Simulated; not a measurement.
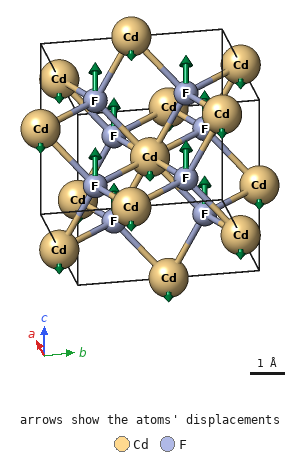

The lowest optical mode of solid CdF$_{2}$ (a generated structure), space group Fm-3m (No. 225), at the zone centre. The green arrows are the displacements of the atoms (eigenvector over the root of the mass), of arbitrary overall length and sign. The picture is a ball-and-stick view of the conventional cell (4 times the calculation's cell), seen from a free direction. Lengths and directions refer to the drawn axes.

Computed with an electronic-structure code, DFT PBE, scalar-relativistic, plane waves, PAW.

The input:
```yaml
crystal:
  lattice:
    - [0.0, 2.7407496316, 2.7407496316]
    - [2.7407496316, 0.0, 2.7407496316]
    - [2.7407496316, 2.7407496316, 0.0]
  atoms:
    - { symbol: Cd, position: [0.5, 0.5, 0.5] }
    - { symbol: F, position: [0.25, 0.25, 0.25] }
    - { symbol: F, position: [0.75, 0.75, 0.75] }
basis:
  ecutwfc: 420
kpoints:
  mp_grid: { grid: [8, 8, 8] }
hamiltonian:
  xc: pbe
scf:
  occupations: { method: fixed }
output:
  eigenvalues: true
phonons:
  method: dfpt
  dielectric: true
  rigid_motions: translations
  eigenvectors: true
  qmesh: [2, 2, 2]
  temperatures: { t_max: 1000, t_step: 100 }
  qpath:
    path:
      - [[0.0, 0.0, 0.0], [0.5, 0.0, 0.5], [0.625, 0.25, 0.625]]
      - [[0.375, 0.375, 0.75], [0.0, 0.0, 0.0], [0.5, 0.5, 0.5], [0.5, 0.25, 0.75], [0.5, 0.0, 0.5]]
    npoints: 8
```

Command:
```bash
dft run input.yaml --threads 1 --pin off --max-ram 2560MiB --backend cpu --events-out ev --progress --plain --runs-dir out
```

Frequencies are those without the non-analytic (LO–TO) term.

Q: Is this crystal at a minimum with respect to the drawn distortion?

A: Yes: this softest mode has a real frequency, and so have all others here. That speaks for this wave vector alone: the rest of the zone isn't judged here. This is the T₁u mode (triply degenerate; one member of the set is drawn) at 5.79 THz, the lowest optical level, infrared-active by symmetry. The F sublattice moves against the Cd sublattice, along c; the kinetic energy is shared as F 75 %, Cd 25 %. Its infrared intensity is 15 (D/Å)²/amu for the set. The value is the transverse one; the longitudinal partner lies at 358 cm⁻¹.

The PBE phonon run behind this took 3.2 min on one thread of Arm Neoverse N1, with a peak memory of 0.6 GiB. The host was shared with other jobs. The program was a development build.
